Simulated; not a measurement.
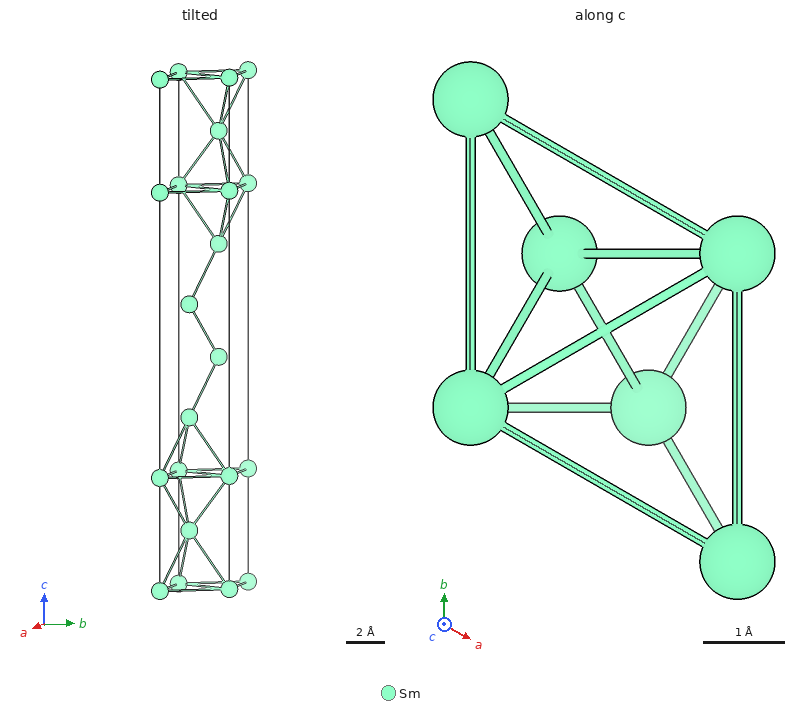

Crystal structure, ball-and-stick style, seen slightly off an axis and along the c axis. One conventional unit cell is outlined, and atoms on its boundary appear in each equivalent place.

The cell is given by a = 3.84 Å, b = 3.84 Å, c = 27.49 Å, α = 90.00°, β = 90.00°, γ = 120.00°.

Bond cut-offs: Sm–Sm up to 4.17 Å (cut-off distances).

How many atoms count towards one cell?

Answer. 9 (samarium), counting shared atoms by their share.

Which Bravais lattice does it have?

Answer. Rhombohedral (trigonal R) lattice; the crystal system is trigonal.

Space group?

Answer. R-3m (No. 166), with Sm on 3a and Sm on 6c.

Name the structure type.

Answer. Α-samarium (9R) type.

Describe the bonded network.

Answer. The bonds build a three-dimensional framework.

Starting structure: a structure type known for this element. The cell was then strained or its atoms displaced on purpose. It was set up as input for a calculation with the program.

Run time: the r2SCAN fixed-volume relaxation behind this (3 atoms in its input) was stopped at its time limit after 5.8 min of wall time on 4 threads (processor not recorded). The program was a development build.
